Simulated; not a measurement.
## Two runs on CaF

System: CaF (R-3m, 2 atoms in the cell).
Method of run A: DFT PBE, scalar-relativistic, plane waves, PAW, spin-polarised.

The structure was made by a generator, so it may or may not be a known phase. Text and figures count atoms from 1; the logs count them from 0 in places.

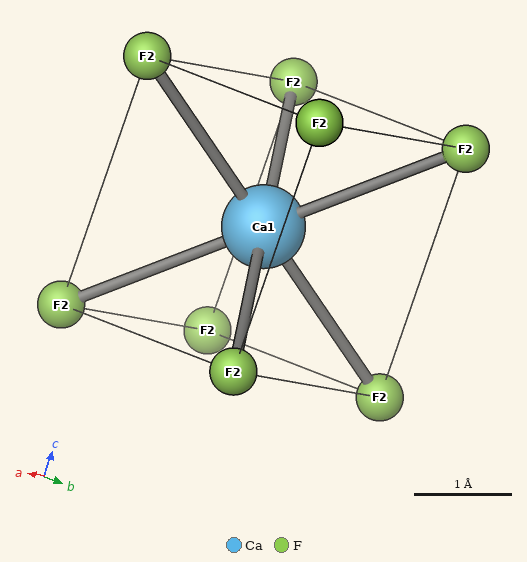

Fig. 1: The input geometry (ball-and-stick view of the reduced cell, seen at an oblique angle; atoms are numbered from 1 in the order of the input).

**Input file, run A**
```yaml
crystal:
  lattice:
    - [1.72336653, 0.99498613, 2.83940082]
    - [-1.72336653, 0.99498613, 2.83940082]
    - [0.0, -1.98997226, 2.83940082]
  atoms:
    - { symbol: Ca, position: [0.5, 0.5, 0.5] }
    - { symbol: F, position: [0.0, 0.0, 0.0], spin: 1.0 }
basis:
  ecutwfc: 420
kpoints:
  mp_grid: { grid: [6, 6, 6] }
hamiltonian:
  xc: pbe
scf:
  occupations: { method: gaussian, width: 0.1 }
  lower_state_search: "off"
output:
  forces: true
  stress: true
  eigenvalues: true
  populations: true
magnetization:
  spin_polarized: true
```

Launched with:
```bash
dft run input.yaml --threads 1 --pin off --max-ram 2048MiB --backend cpu --events-out ev --progress --plain --runs-dir out
```

Hardware: 1 thread of Intel Xeon (Granite Rapids), 64 GiB of memory available, shared host.

**Output, shortened to warnings, some set-up lines, iterations and results (run A)**
```
WARN: the starting moments were not kept: the SCF closed with an absolute magnetisation of 1.3e-5 μB, where they sum to 1 μB in size (1 site). That is at most 0.1 of that sum. Measured as dr2_m measures the in/out step, that magnetisation stands 2.3e-11 eV from none, at or under the dr2_threshold of 1.0e-7 eV: it is no larger than a step whose dr2_m would equal this threshold. The system may hold …
Basis set: ecut = 420 eV, 543 PW (Γ), exchange–correlation on 48×48×48 points (8 copies of the dense FFT grid, shifted against one another)
Symmetry: 12 space group operations
k-points: 32 of 216
Initial density: superposition of atomic densities (chi_scale 0.1, normalization cell, long waves kept (reshape's long-wave potential 0.00 eV rms))
[...]
SCF iter   1: F=—  HF=-2633.088835 eV  |F-HF|=—  |Δ(HF+E_count)|=         —  Δρ=2.14e-1 (↑2.14e-1 ↓1.25e-1)  dr2=3.21e1  dr2_m=6.96e-1  M=0.062 μB ∫|m|=0.386 μB  β_m=0.30  …
SCF iter   2: F=—  HF=-2627.408893 eV  |F-HF|=—  |Δ(HF+E_count)|=    5.68e0  Δρ=7.23e-2 (↑7.23e-2 ↓3.96e-2)  dr2=2.62e0  dr2_m=5.28e-1  M=0.037 μB ∫|m|=0.178 μB  β_m=0.30  …
SCF iter   3: F=—  HF=-2626.784631 eV  |F-HF|=—  |Δ(HF+E_count)|=   6.24e-1  Δρ=4.10e-2 (↑3.70e-2 ↓4.10e-2)  dr2=4.14e-1  dr2_m=3.19e-1  M=0.042 μB ∫|m|=0.114 μB  β_m=0.30  …
SCF iter   4: F=—  HF=-2626.721889 eV  |F-HF|=—  |Δ(HF+E_count)|=   6.27e-2  Δρ=3.23e-2 (↑2.13e-2 ↓3.23e-2)  dr2=4.23e-2  dr2_m=1.77e-1  M=0.071 μB ∫|m|=0.101 μB  β_m=0.30  …
SCF iter   5: F=—  HF=-2626.742260 eV  |F-HF|=—  |Δ(HF+E_count)|=   2.04e-2  Δρ=2.09e-2 (↑2.09e-2 ↓1.78e-2)  dr2=4.38e-3  dr2_m=1.00e-1  M=0.070 μB ∫|m|=0.091 μB  β_m=0.30  …
[... 10 lines ...]
SCF iter  16: F=-2626.775499 eV  HF=-2626.775499 eV  |F-HF|=9.60e-8  |Δ(HF+E_count)|=   5.76e-7  Δρ=1.47e-5 (↑1.47e-5 ↓1.32e-5)  dr2=3.05e-8  dr2_m=4.70e-8  M=0.002 μB …
SCF iter  17: F=-2626.775499 eV  HF=-2626.775499 eV  |F-HF|=1.65e-8  |Δ(HF+E_count)|=   1.95e-7  Δρ=6.89e-6 (↑6.89e-6 ↓6.51e-6)  dr2=9.81e-9  dr2_m=1.02e-8  M=0.001 μB …
SCF iter  18: F=-2626.775499 eV  HF=-2626.775499 eV  |F-HF|=4.32e-9  |Δ(HF+E_count)|=   3.94e-8  Δρ=3.59e-6 (↑3.59e-6 ↓3.17e-6)  dr2=2.21e-9  dr2_m=2.68e-9  M=0.000 μB …
SCF iter  19: F=-2626.775499 eV  HF=-2626.775499 eV  |F-HF|=6.37e-12  |Δ(HF+E_count)|=   1.31e-8  Δρ=1.28e-7 (↑1.24e-7 ↓1.28e-7)  dr2=3.74e-12  dr2_m=3.15e-12  M=-0.000 μB …
SCF 1 converged in 19 iterations: F = -2626.775499 eV  dr2 = 3.74e-12
No search for a lower state was made along the close's negative reading: the deck asks for none (scf.lower_state_search: off) (following: asked_to_warn; scf.lower_state_search in the input reference).
SCF converged after 19 iterations
Magnetization: -0.0000 μB (8.5000 up, 8.5000 down)
Absolute magnetization: 0.0000 μB (∫|ρ↑−ρ↓|, with the PAW one-centre terms)
Spin contamination: 0.0000 ħ² per cell (⟨S²⟩ above its minimum at these occupations)
Per-site moments (μB) at R_I (Å): [(-4.114884822715183e-6, 1.0083527569276727), (-1.3965148875795169e-6, 1.0083527569276727)]
Free energy (F): -2626.775499 eV
Harris-Foulkes:  -2626.775499 eV  (|F-HF|=6.37e-12)
Internal energy: -2626.763461 eV  (E = F + TS)
E sigma→0 (E₀):  -2626.769480 eV
Entropy (-TS):   -0.012038 eV (-6.019 meV/atom)
Fermi energy:    12.159932 eV
--- Per-component energies (eV) ---
  E_band       = -128.098548
  E_kinetic    = 490.928609
  E_local      = -1143.249400  (includes V_loc(G=0)·N_el)
  E_nonlocal   = 137.554208
  E_hartree    = 396.869891
  E_xc         = -219.178419
  E_vxc        = -276.398753  (∫ρ·V_xc dr)
  E_paw        = -1058.947643  (= ΣΔE_a)
  E_vpaw       = -130.675050  (= ΣTr[D̂ρ^β])
  E_aug_tail   = 0.002058  (compensation charges beyond the density's cutoff)
  E_ewald      = -1230.742765
  E_smearing   = -0.012038  (= −TS)
  E_closure    = -0.000000  (closes the sum)
  Σ components = -2626.775499   (vs F -2626.775499, Δ=0.00e0)
--- Forces (eV/Å), atoms counted from 1 ---
  atom   1  Ca    -0.00000000     0.00000000     0.00000000
  atom   2  F      0.00000000     0.00000000     0.00000000
  max |Σ_I F_I| component: 8.41e-30 eV/Å
--- Stress (GPa, compression-positive) ---
       11.638836       0.000000       0.000000
        0.000000      11.638836      -0.000000
        0.000000      -0.000000      11.667887
  P = ⅓ Tr σ = 11.6485 GPa (116.485 kbar)
--- Löwdin populations: 2 sites ---
  site symbol       q [e]    m [muB]
     0     Ca      8.4947    -0.0000
     1      F      7.7453    -0.0000
  spilling = 0.044705 (of n_electrons = 17.000000)
```

The input of run B differs as follows (lines with − go, lines with + come):
```diff
-    - { symbol: F, position: [0.0, 0.0, 0.0], spin: 1.0 }
+    - { symbol: F, position: [0.0, 0.0, 0.0] }
-  populations: true
-magnetization:
-  spin_polarized: true
```

How does run B compare with run A?

The energy is the same within 0.01 meV per atom. The SCF takes 7 iterations against 19. The two runs start from different initial densities, which also moves the count.

**Output, shortened to warnings, some set-up lines, iterations and results (run B)**
```
Basis set: ecut = 420 eV, 543 PW (Γ), exchange–correlation on 48×48×48 points (8 copies of the dense FFT grid, shifted against one another)
Symmetry: 12 space group operations
k-points: 32 of 216
Initial density: superposition of atomic densities (neutral atoms: chi_scale 0, normalization atom), corrected by the library's trained network
[...]
SCF iter   1: F=—  HF=-2626.776911 eV  |F-HF|=—  |Δ(HF+E_count)|=         —  Δρ=4.37e-3  dr2=4.32e-3  ethr=1.77e-3  ⟨swp⟩=6.5  Hψ=2740  notcnv=0
SCF iter   2: F=—  HF=-2626.775511 eV  |F-HF|=—  |Δ(HF+E_count)|=   1.40e-3  Δρ=1.79e-3  dr2=8.82e-4  ethr=2.54e-5  ⟨swp⟩=2.7  Hψ=930  notcnv=0
SCF iter   3: F=—  HF=-2626.775545 eV  |F-HF|=—  |Δ(HF+E_count)|=   3.42e-5  Δρ=7.47e-4  dr2=6.36e-5  ethr=5.19e-6  ⟨swp⟩=2.0  Hψ=685  notcnv=0
SCF iter   4: F=—  HF=-2626.775511 eV  |F-HF|=—  |Δ(HF+E_count)|=   3.39e-5  Δρ=4.50e-4  dr2=5.53e-5  ethr=3.74e-7  ⟨swp⟩=2.0  Hψ=653  notcnv=0
SCF iter   5: F=—  HF=-2626.775501 eV  |F-HF|=—  |Δ(HF+E_count)|=   1.06e-5  Δρ=1.72e-4  dr2=8.10e-6  ethr=3.25e-7  ⟨swp⟩=1.8  Hψ=490  notcnv=0
SCF iter   6: F=—  HF=-2626.775499 eV  |F-HF|=—  |Δ(HF+E_count)|=   1.45e-6  Δρ=4.44e-5  dr2=5.45e-7  ethr=4.76e-8  ⟨swp⟩=2.2  Hψ=520  notcnv=0
SCF iter   7: F=-2626.775499 eV  HF=-2626.775499 eV  |F-HF|=5.36e-9  |Δ(HF+E_count)|=   1.06e-7  Δρ=4.92e-6  dr2=6.63e-9  ethr=5.88e-10  ⟨swp⟩=4.8  Hψ=1728  notcnv=0
SCF 1 converged in 7 iterations: F = -2626.775499 eV  dr2 = 6.63e-9
SCF converged after 7 iterations
Free energy (F): -2626.775499 eV
Harris-Foulkes:  -2626.775499 eV  (|F-HF|=5.36e-9)
Internal energy: -2626.763462 eV  (E = F + TS)
E sigma→0 (E₀):  -2626.769480 eV
Entropy (-TS):   -0.012038 eV (-6.019 meV/atom)
Fermi energy:    12.159949 eV
--- Per-component energies (eV) ---
  E_band       = -128.097689
  E_kinetic    = 490.928240
  E_local      = -1143.247556  (includes V_loc(G=0)·N_el)
  E_nonlocal   = 137.553764
  E_hartree    = 396.868562
  E_xc         = -219.178406
  E_vxc        = -276.398742  (∫ρ·V_xc dr)
  E_paw        = -1058.947359  (= ΣΔE_a)
  E_vpaw       = -130.674755  (= ΣTr[D̂ρ^β])
  E_aug_tail   = 0.002058  (compensation charges beyond the density's cutoff)
  E_ewald      = -1230.742765
  E_smearing   = -0.012038  (= −TS)
  E_closure    = -0.000000  (closes the sum)
  Σ components = -2626.775499   (vs F -2626.775499, Δ=0.00e0)
--- Forces (eV/Å), atoms counted from 1 ---
  atom   1  Ca     0.00000000     0.00000000     0.00000000
  atom   2  F      0.00000000     0.00000000    -0.00000000
  max |Σ_I F_I| component: 5.26e-31 eV/Å
--- Stress (GPa, compression-positive) ---
       11.638748       0.000000       0.000000
        0.000000      11.638748      -0.000000
        0.000000      -0.000000      11.667915
  P = ⅓ Tr σ = 11.6485 GPa (116.485 kbar)
```

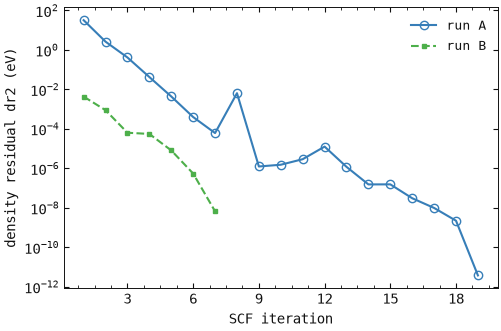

Fig. 2: Convergence of the two runs: density residual dr2 against the SCF iteration. Run A takes 19 iterations in all, and run B takes 7.

**The two runs side by side**

| quantity | run A | run B |
| --- | --- | --- |
| outcome | converged | converged |
| free energy per atom (eV) | −1313.3877 | −1313.3877 |
| energy per atom, smearing taken to zero (eV) | −1313.3847 | −1313.3847 |
| gap on the mesh (eV) | 0.00 | 0.00 |
| net moment of the cell (μB) | 0.00 | – |
| absolute moment of the cell (μB) | 0.00 | – |
| pressure (GPa) | 11.65 | 11.65 |
| largest force (eV/Å) | 0.000 | 0.000 |
| SCF iterations | 19 | 7 |
| irreducible k-points | 32 | 32 |
| plane waves at Γ | 543 | 543 |

For both runs: The cell is under a pressure of 11.6 GPa at this level, so it is not at its volume of zero pressure. For run A: Warnings: a screening estimate came out negative during mixing; starting moments were lost or changed. For run B: The cell holds an odd number of electrons but the run has no spin polarisation.

Run times: of two timed runs behind this (PBE single point; inputs of 2 atoms), the shorter took 0.5 s of wall time and the longer 2 s, on one thread of Intel Xeon 6975P-C (Granite Rapids). The machines were shared, and the program was a development build.
